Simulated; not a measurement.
# MgO: band-structure calculation

System: MgO (F-43m, 2 atoms in the cell).
Method: DFT, PBE, PAW with the program's default frozen-core files, scalar-relativistic, no spin polarisation.

It belongs to a series of runs on one base structure; here: PAW files in place of LAPW. Figures and captions count atoms from 1; the log counts them from 0 in places.

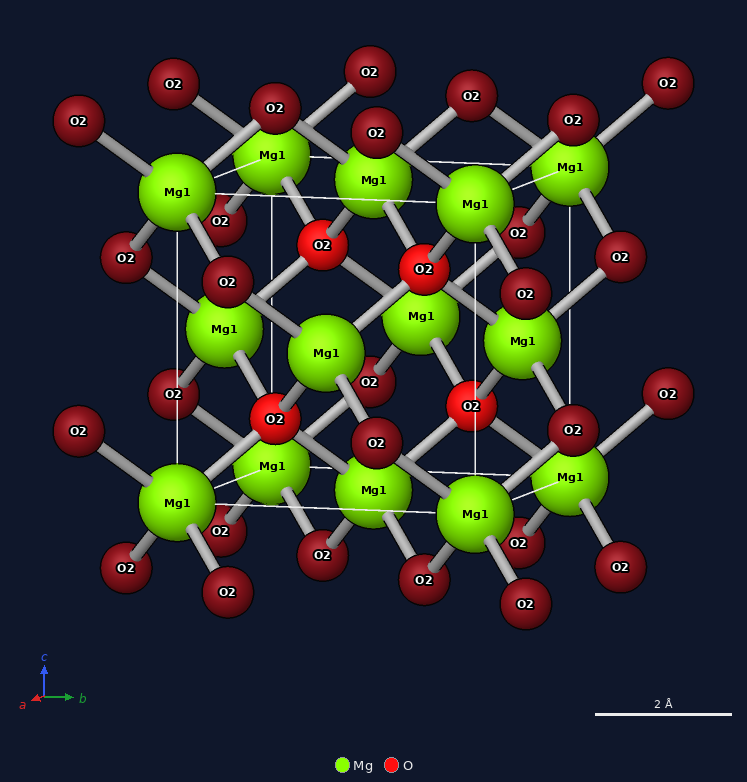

**Figure 1.** The structure as given in the input (ball-and-stick view of the cell 4 times as large as that of the calculation, set on its symmetry axes, seen slightly off an axis; neighbours outside the cell are drawn fainter; atoms are numbered from 1 in the order of the input). Near neighbours in the crystal (not all of them lie inside the picture): Mg has 4 O at 2.00 Å; O has 4 Mg at 2.00 Å.

The input:
```yaml
crystal:
  lattice:
    - [0.0, 2.3058942152, 2.3058942152]
    - [2.3058942152, 0.0, 2.3058942152]
    - [2.3058942152, 2.3058942152, 0.0]
  atoms:
    - { symbol: Mg, position: [0.0, 0.0, 0.0] }
    - { symbol: O, position: [0.25, 0.25, 0.25] }
kpoints:
  mp_grid: { grid: [13, 13, 13] }
  band_path:
    path:
      - [0.0, 0.0, 0.0]
      - [-0.5, -0.5, 0.0]
      - [-0.375, -0.375, 0.25]
      - [-0.375, 0.0, 0.375]
      - [0.0, 0.0, 0.0]
      - [0.0, 0.0, 0.5]
      - [-0.5, -0.25, 0.25]
      - [-0.5, -0.5, 0.0]
    npoints: 14
scf:
  occupations: { method: fermi_dirac, width: 0.08 }
hamiltonian:
  xc: pbe
  pseudopotentials: { kind: paw }
output:
  forces: true
  stress: true
  eigenvalues: true
  efg: { contact_densities: true }
  populations: true
  bader: true
  dos: { projected: true, de: 0.2, e_range: [-14, 8] }
  write_density: true
  write_potential: true
  elf: true
  volumetric_format: npy
```

Run on 1 thread of Arm Neoverse V2, 24 GiB of memory available, shared host.

Command:
```bash
dft run input.yaml --threads 1 --pin off --max-ram 2048MiB --backend cpu --events-out ev --progress --plain --runs-dir out
```

Log:
```
Engine: dft, aarch64-unknown-linux-gnu
Pseudopotentials: kind: paw
Pseudopotential: Mg, paw, valence charge 10, recommended cutoff 420 eV (normal), Mg.paw
Pseudopotential: O, paw, valence charge 6, recommended cutoff 420 eV (normal), O.paw
Functional definition: PBE
  parameter kappa = 0.804
  parameter beta = 0.06672455060314922
  exchange = pbe_x(kappa = kappa, mu = beta*pi^2/3)
  correlation = pbe_c(beta = beta)
Crystal: 2 atoms, lattice volume = 24.522 Å³
Basis set: ecut = 420 eV, 531 PW (Γ), exchange–correlation on 48×48×48 points (8 copies of the dense FFT grid, shifted against one another)
Bands: 12, of which v1, the nominal top of the filled ones, is band 8 counted from 1 (7 counted from 0)
Symmetry: 24 space group operations
Space group: F-43m (ITA 216), of the structure as read, at distance tolerance 2.9e-5 Å
k-points: 84 of 2197 (time reversal used)
Non-local potential: Mg, projectors of the file, l = 0: 3, l = 1: 2, l = 2: 1
Non-local potential: O, projectors of the file, l = 0: 2, l = 1: 2, l = 2: 1
PAW form: soft (Blöchl's): semilocal exchange-correlation on the pseudo side does not see the compensation charge
PAW one-centre angular grid: Mg, 110 points (default); XC on 64 Gauss nodes
PAW one-centre angular grid: O, 110 points (default); XC on 64 Gauss nodes
Initial density: superposition of atomic densities (neutral atoms: chi_scale 0, normalization atom), corrected by the library's trained network
Initial wavefunctions: pseudopotential atomic-orbital guess
Functional: x = pbe(κ = 0.804, μ = 0.2195149727645171), c = pbe(β = 0.06672455060314922)
SCF iter   1: F=—  HF=-2493.937719 eV  |F-HF|=—  |Δ(HF+E_count)|=         —  Δρ=1.32e-3  dr2=4.01e-4  ethr=1.77e-3  ⟨swp⟩=5.3  Hψ=6040  notcnv=0
preconditioner: auto → none  [insulator: Δε(μ)=3.469 eV  Ē_g=16.501 eV  σ=0.080 eV  W_gap=1.00  n_scr=8 (ndim 8)  ℏωp=21.2 eV  f_vac=0.011  D(μ)=0.00/eV (n_scr^D=0)  ε∞_Penn≈2.7]
SCF iter   2: F=—  HF=-2493.937560 eV  |F-HF|=—  |Δ(HF+E_count)|=   1.59e-4  Δρ=8.71e-4  dr2=1.10e-4  ethr=2.50e-6  ⟨swp⟩=2.1  Hψ=2025  notcnv=0
SCF iter   3: F=—  HF=-2493.937536 eV  |F-HF|=—  |Δ(HF+E_count)|=   2.40e-5  Δρ=2.73e-4  dr2=1.22e-5  ethr=6.87e-7  ⟨swp⟩=2.0  Hψ=1273  notcnv=0
SCF iter   4: F=—  HF=-2493.937600 eV  |F-HF|=—  |Δ(HF+E_count)|=   6.38e-5  Δρ=4.60e-5  dr2=2.45e-7  ethr=7.64e-8  ⟨swp⟩=2.0  Hψ=1597  notcnv=0
iter 5 did not close the SCF: its close was put off for the readings that it lacked (scf_convergence_deferred on its scf_iter line)
SCF iter   5: F=-2493.937600 eV  HF=-2493.937600 eV  |F-HF|=1.85e-8  |Δ(HF+E_count)|=   2.63e-7  Δρ=1.44e-5  dr2=2.43e-8  ethr=1.53e-9  ⟨swp⟩=2.2  Hψ=1670  notcnv=0
SCF iter   6: F=-2493.937600 eV  HF=-2493.937600 eV  |F-HF|=2.16e-9  |Δ(HF+E_count)|=   4.24e-9  Δρ=3.69e-6  dr2=1.37e-9  ethr=1.52e-10  ⟨swp⟩=5.8  Hψ=5424  notcnv=0
SCF 1 converged in 6 iterations: F = -2493.937600 eV  dr2 = 1.37e-9
  greatest PAW one-centre occupation: 1.000 electrons in one spin orbital (limit 2), on the Mg atom at site 0 (counted from 0), in its partial waves of l = 0
NSCF: frozen V_eff on 99 k-points
SCF converged after 6 iterations
Free energy (F): -2493.937600 eV
Harris-Foulkes:  -2493.937600 eV  (|F-HF|=2.16e-9)
Internal energy: -2493.937600 eV  (E = F + TS)
E sigma→0 (E₀):  -2493.937600 eV
Fermi energy:    6.358878 eV
--- Per-component energies (eV) ---
  E_band       = -340.503857
  E_kinetic    = 253.479906
  E_local      = -1883.895869  (includes V_loc(G=0)·N_el)
  E_nonlocal   = 143.018448
  E_hartree    = 671.364780
  E_xc         = -104.308427
  E_vxc        = -133.546867  (∫ρ·V_xc dr)
  E_paw        = -449.904269  (= ΣΔE_a)
  E_vpaw       = -62.293099  (= ΣTr[D̂ρ^β])
  E_aug_tail   = 0.002491  (compensation charges beyond the density's cutoff)
  E_ewald      = -1123.694660
  E_smearing   = -0.000000  (= −TS)
  E_closure    = 0.000000  (closes the sum)
  Σ components = -2493.937600   (vs F -2493.937600, Δ=0.00e0)
--- Forces (eV/Å), atoms counted from 1 ---
  atom   1  Mg     0.00000000    -0.00000000     0.00000000
  atom   2  O     -0.00000000     0.00000000    -0.00000000
  max |Σ_I F_I| component: 2.41e-16 eV/Å
--- Stress (GPa, compression-positive) ---
        0.046259       0.000000      -0.000000
        0.000000       0.046259       0.000000
       -0.000000       0.000000       0.046259
  P = ⅓ Tr σ = 0.0463 GPa (0.463 kbar)
--- PAW observables at the nuclei: V_zz in 10²¹ V/m², potentials from the cell's mean, atoms counted from 1 ---
  atom   1  Mg V_zz =    -0.000000   η = 0.0000   by run symmetry: forbidden
            electrostatic potential = -1101.799507 V   contact ρ = 7797.421845 e/Å³
  atom   2  O  V_zz =    +0.000000   η = 0.0000   by run symmetry: forbidden
            electrostatic potential = -621.184518 V   contact ρ = 2155.316143 e/Å³
--- Band table (eV; the first three rows and the last of 84) ---
  k-point 0: bands = ["-67.2672", "-34.0118", "-34.0118", "-34.0118", "-11.4028", "4.4030", "4.4030", "4.4030", "7.8872", "20.9111", "20.9111", "20.9111"]
  k-point 1: bands = ["-67.2671", "-34.0139", "-34.0120", "-34.0120", "-11.3683", "4.1112", "4.3932", "4.3932", "8.2310", "20.3533", "20.9193", "20.9193"]
  k-point 2: bands = ["-67.2667", "-34.0198", "-34.0129", "-34.0129", "-11.2712", "3.4721", "4.3637", "4.3637", "9.0226", "19.1048", "20.7162", "20.7162"]
  k-point 83: bands = ["-67.2638", "-34.0413", "-34.0317", "-34.0242", "-10.5684", "2.5878", "2.8860", "3.4674", "12.0333", "15.7444", "17.6062", "18.3860"]
--- Löwdin populations: 2 sites ---
  site symbol       q [e]
     0     Mg      8.4731
     1      O      7.3891
  spilling = 0.008615 (of n_electrons = 16.000000)
--- Bader charges: 2 sites ---
  site symbol  charge [e]  shift [e]
     0     Mg      1.6973     0.0057
     1      O     -1.6973     0.0057
  estimated error of the sums over rays = 4.0e-4 e
```

File bader_charges.tsv:
```
# site	symbol	x_ang	y_ang	z_ang	partial_charge_e	electrons	volume_ang3	relative_density_drop	shared_charge_e	partial_wave_shift_e
# quadrature_error_electrons = 4.0e-4
0	Mg	0.0000	0.0000	0.0000	1.69726	10.30274	5.36	-	1.69726	0.00570
1	O	1.1529	1.1529	1.1529	-1.69726	9.69726	19.16	-	-1.69726	0.00570
```

File dos.tsv:
```
# E-E_F[eV]	g_bin_mean(E)[states/eV]	N(E)
# format = dft-dos/2
# fermi_ev = 6.358878
# fermi_mp_grid = 13 13 13
# fermi_mp_shift = 0 0 0
# g_bin_mean(E): the states in a bin one row spacing wide, centred on E, divided by that spacing. States that the method places at a single energy (under output.dos.method: tetrahedron, those of a tetrahedron whose four corners have one energy) are counted whole in the row whose bin holds that energy (on the edge of two bins, in the lower row). The sum of g_bin_mean over a run of rows, times the row spacing, is the number of states from half a spacing under the first of them to half a spacing over the last (a plain sum, not the trapezoid rule).
-14.000000	0.000000e0	1.000000e1
-13.800000	0.000000e0	1.000000e1
-13.600000	0.000000e0	1.000000e1
-13.400000	0.000000e0	1.000000e1
-13.200000	0.000000e0	1.000000e1
-13.000000	0.000000e0	1.000000e1
-12.800000	0.000000e0	1.000000e1
-12.600000	0.000000e0	1.000000e1
-12.400000	0.000000e0	1.000000e1
-12.200000	0.000000e0	1.000000e1
-12.000000	0.000000e0	1.000000e1
-11.800000	0.000000e0	1.000000e1
-11.600000	0.000000e0	1.000000e1
-11.400000	0.000000e0	1.000000e1
-11.200000	0.000000e0	1.000000e1
-11.000000	0.000000e0	1.000000e1
-10.800000	0.000000e0	1.000000e1
-10.600000	0.000000e0	1.000000e1
-10.400000	0.000000e0	1.000000e1
-10.200000	0.000000e0	1.000000e1
-10.000000	0.000000e0	1.000000e1
-9.800000	0.000000e0	1.000000e1
-9.600000	0.000000e0	1.000000e1
-9.400000	0.000000e0	1.000000e1
-9.200000	0.000000e0	1.000000e1
-9.000000	0.000000e0	1.000000e1
-8.800000	0.000000e0	1.000000e1
-8.600000	0.000000e0	1.000000e1
-8.400000	0.000000e0	1.000000e1
-8.200000	0.000000e0	1.000000e1
-8.000000	0.000000e0	1.000000e1
-7.800000	0.000000e0	1.000000e1
-7.600000	0.000000e0	1.000000e1
-7.400000	0.000000e0	1.000000e1
-7.200000	0.000000e0	1.000000e1
-7.000000	0.000000e0	1.000000e1
-6.800000	0.000000e0	1.000000e1
-6.600000	0.000000e0	1.000000e1
-6.400000	0.000000e0	1.000000e1
-6.200000	0.000000e0	1.000000e1
-6.000000	0.000000e0	1.000000e1
-5.800000	0.000000e0	1.000000e1
-5.600000	0.000000e0	1.000000e1
-5.400000	0.000000e0	1.000000e1
-5.200000	0.000000e0	1.000000e1
-5.000000	0.000000e0	1.000000e1
-4.800000	3.057603e-1	1.001521e1
-4.600000	7.771840e-1	1.012838e1
-4.400000	1.466417e0	1.033179e1
-4.200000	3.805983e0	1.087003e1
-4.000000	1.870403e0	1.150046e1
-3.800000	7.296472e-1	1.174304e1
-3.600000	4.798959e-1	1.182958e1
-3.400000	1.205810e0	1.200434e1
-3.200000	1.354930e0	1.226211e1
-3.000000	1.566464e0	1.255011e1
-2.800000	2.262479e0	1.290756e1
-2.600000	3.660403e0	1.352085e1
-2.400000	4.137405e0	1.430148e1
-2.200000	4.672918e0	1.519550e1
-2.000000	1.704300e0	1.594229e1
-1.800000	0.000000e0	1.600000e1
-1.600000	0.000000e0	1.600000e1
-1.400000	0.000000e0	1.600000e1
-1.200000	0.000000e0	1.600000e1
-1.000000	0.000000e0	1.600000e1
-0.800000	0.000000e0	1.600000e1
-0.600000	0.000000e0	1.600000e1
-0.400000	0.000000e0	1.600000e1
-0.200000	0.000000e0	1.600000e1
0.000000	0.000000e0	1.600000e1
0.200000	0.000000e0	1.600000e1
0.400000	0.000000e0	1.600000e1
0.600000	0.000000e0	1.600000e1
0.800000	0.000000e0	1.600000e1
1.000000	0.000000e0	1.600000e1
1.200000	0.000000e0	1.600000e1
1.400000	0.000000e0	1.600000e1
1.600000	1.734462e-3	1.600003e1
1.800000	1.554298e-2	1.600137e1
2.000000	2.686793e-2	1.600593e1
2.200000	3.680310e-2	1.601224e1
2.400000	4.803900e-2	1.602070e1
2.600000	6.007333e-2	1.603150e1
2.800000	7.265072e-2	1.604476e1
3.000000	8.584610e-2	1.606059e1
3.200000	1.008413e-1	1.607916e1
3.400000	1.189743e-1	1.610110e1
3.600000	1.385276e-1	1.612683e1
3.800000	1.595098e-1	1.615658e1
4.000000	1.846409e-1	1.619077e1
4.200000	2.194317e-1	1.623097e1
4.400000	3.667399e-1	1.628499e1
4.600000	5.946287e-1	1.638147e1
4.800000	6.822310e-1	1.651330e1
5.000000	7.317374e-1	1.665626e1
5.200000	7.428135e-1	1.680178e1
5.400000	8.101060e-1	1.695632e1
5.600000	9.515206e-1	1.712952e1
5.800000	1.006844e0	1.733215e1
6.000000	9.890961e-1	1.753061e1
6.200000	8.843085e-1	1.772356e1
6.400000	5.581173e-1	1.786767e1
6.600000	4.010660e-1	1.796398e1
6.800000	1.130793e-2	1.800000e1
7.000000	0.000000e0	1.800000e1
7.200000	0.000000e0	1.800000e1
7.400000	2.066856e-3	1.800000e1
7.600000	1.429332e-1	1.800914e1
7.800000	2.614856e-1	1.805400e1
8.000000	3.120669e-1	1.811101e1
```

File populations.tsv:
```
# site	symbol	l	j	q
# orbitals = lowdin
# n_electrons = 16.000000
# spilling = 0.008615
0	Mg	0_2S	-	1.997096
0	Mg	0_3S	-	0.476195
0	Mg	1_2P	-	5.999765
1	O	0_2S	-	1.854173
1	O	1_2P	-	5.534929
```

File rho_z.tsv:
```
# z_ang	rho[e/angstrom^3]
# format = dft-planar-average/11
# lattice	0.000000000	2.305894215	2.305894215
# lattice	2.305894215	0.000000000	2.305894215
# lattice	2.305894215	2.305894215	0.000000000
# sites	2
# site	12	0.000000000	0.000000000	0.000000000
# site	8	1.152947108	1.152947108	1.152947108
0.000000	1.607140e0
0.135876	1.566826e0
0.271752	1.366368e0
0.407628	1.134024e0
0.543504	9.679015e-1
0.679381	8.855070e-1
0.815257	8.413345e-1
0.951133	7.812699e-1
1.087009	6.815217e-1
1.222885	5.512206e-1
1.358761	4.167381e-1
1.494637	3.032934e-1
1.630513	2.206166e-1
1.766390	1.637992e-1
1.902266	1.251015e-1
2.038142	9.997237e-2
2.174018	8.612433e-2
2.309894	8.388430e-2
2.445770	1.031194e-1
2.581646	1.758470e-1
2.717522	3.529123e-1
2.853399	6.631804e-1
2.989275	1.060966e0
3.125151	1.421020e0
```

File v_z.tsv:
```
# z_ang	v_es[eV]	v_tot[eV]
# format = dft-planar-average/11
# xc	pbe
# density_cutoff_ev	1680
# datasets	Mg=:simpson_from_first_knot:soft	O=:simpson_from_first_knot:soft
# lattice	0.000000000	2.305894215	2.305894215
# lattice	2.305894215	0.000000000	2.305894215
# lattice	2.305894215	2.305894215	0.000000000
# sites	2
# site	12	0.000000000	0.000000000	0.000000000
# site	8	1.152947108	1.152947108	1.152947108
0.000000	-3.743052e0	-1.430341e1
0.135876	-4.339609e0	-1.546672e1
0.271752	-4.368409e0	-1.593242e1
0.407628	-3.765803e0	-1.558383e1
0.543504	-2.773618e0	-1.465878e1
0.679381	-1.592796e0	-1.334204e1
0.815257	-3.136650e-1	-1.177101e1
0.951133	1.047731e0	-1.004580e1
1.087009	2.546352e0	-8.108671e0
1.222885	4.158655e0	-5.989077e0
1.358761	5.789165e0	-3.812500e0
1.494637	7.331821e0	-1.654469e0
1.630513	8.484633e0	1.419999e-1
1.766390	8.820353e0	1.049508e0
1.902266	8.574357e0	1.302444e0
2.038142	8.105981e0	1.244410e0
2.174018	7.430336e0	8.313221e-1
2.309894	6.554222e0	7.239808e-2
2.445770	5.374366e0	-1.220626e0
2.581646	3.829769e0	-3.230750e0
2.717522	1.968903e0	-5.789739e0
2.853399	2.476492e-2	-8.468607e0
2.989275	-1.712741e0	-1.093527e1
3.125151	-2.922997e0	-1.284621e1
```

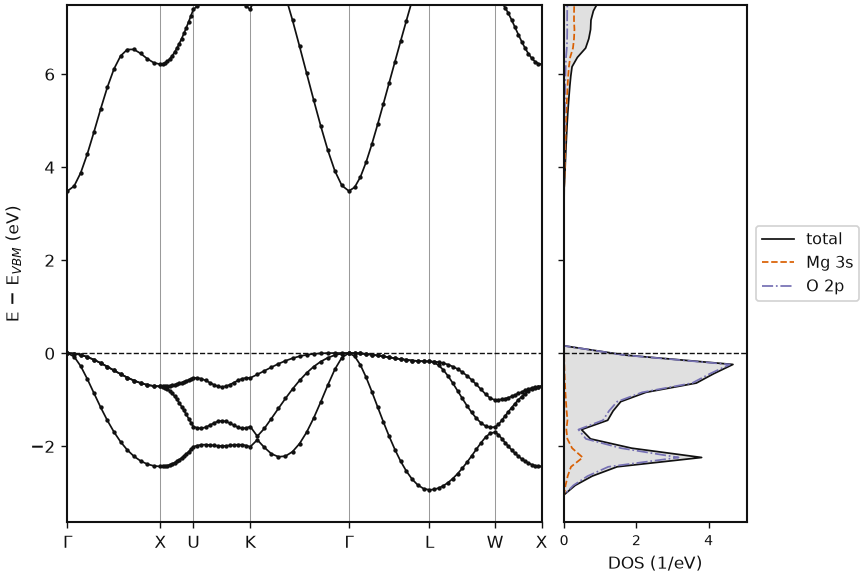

**Figure 2.** Band structure along Γ–X–U–K–Γ–L–W–X and density of states (projected on Löwdin-orthogonalised atomic shells), with energies from the valence-band top. There is a gap of 3.48 eV on this path, direct, at Γ.

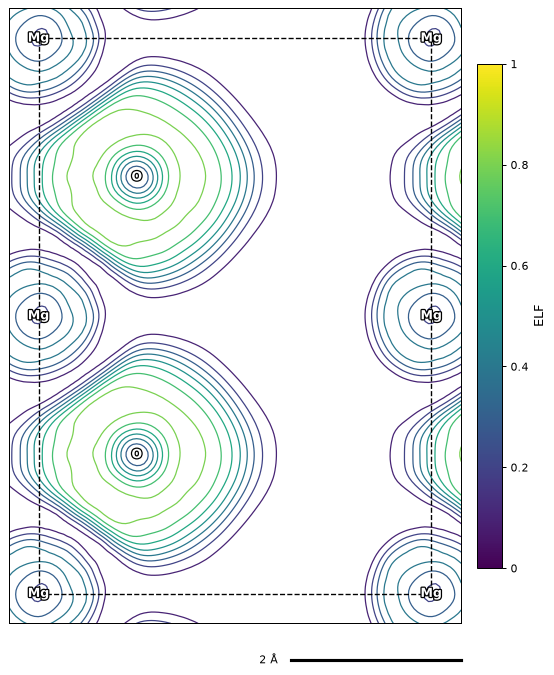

**Figure 3.** ELF on the (110) plane of the conventional cell. The plane passes through Mg and O nuclei. Mg–O (2.00 Å): the ELF is about 0.35 at the midpoint. The plotted fields are those of the smooth pseudo-waves, so they aren't physical inside the PAW spheres.

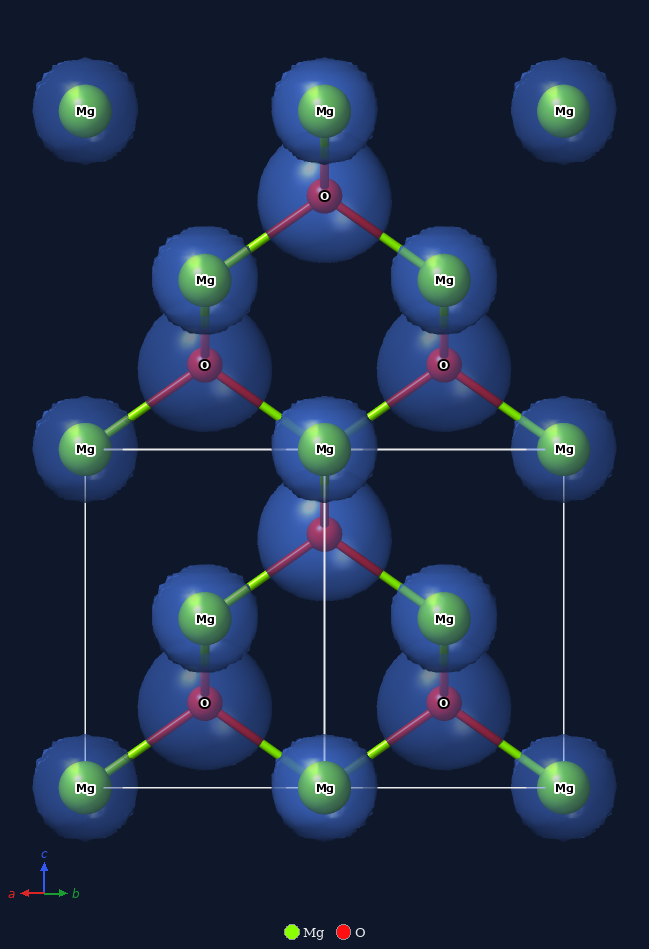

**Figure 4.** Isosurface of the valence pseudo-density at 0.5 e/Å³ (blue), seen along [110]. Sticks mark near contacts. The outline is the cell set on symmetry axes. At this value the density breaks into separate islands; it holds about 85 % of the electrons treated as valence (semicore included). It is pinched off along the Mg–O (2.00 Å) contacts. On the grid the lowest density along these lines, outside the cores, is 0.36 e/Å³ (Mg–O, 2.00 Å).

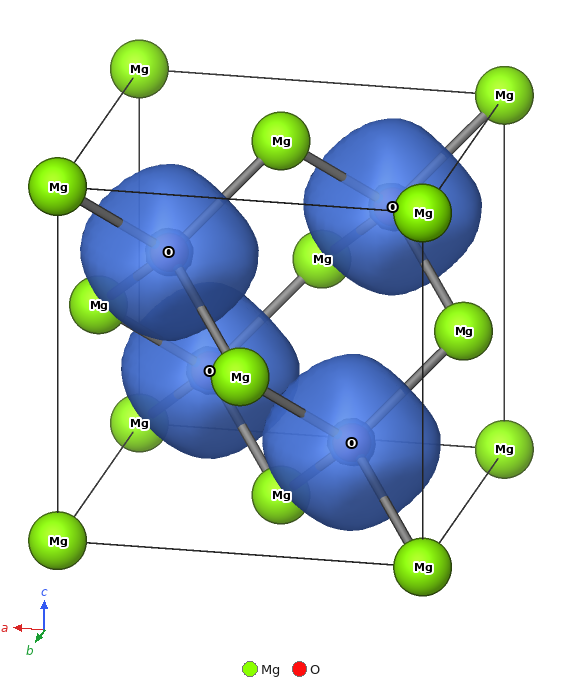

**Figure 5.** Isosurface of the electron localisation function at 0.6 (blue), seen at an oblique angle. Only the valence region is drawn (cores and ρ < 0.01 e/Å³ removed). Sticks mark near contacts. The outline is the cell set on symmetry axes. Profiles from the grid: Mg–O (2.00 Å): the ELF is about 0.35 at the midpoint.

Results in brief:

- outcome: converged
- space group (tolerance 0.01 Å): F-43m (216)
- electrons treated: 16
- free energy: −2493.9376 eV
- Fermi energy: 6.359 eV
- gap on the k-point mesh: 3.48 eV
- pressure: 0.05 GPa
- field gradient V_zz (10²¹ V/m²): zero at all sites
- largest force (length of the vector): under 0.001 eV/Å
- wall time: 11 s
- peak memory: 0.32 GiB
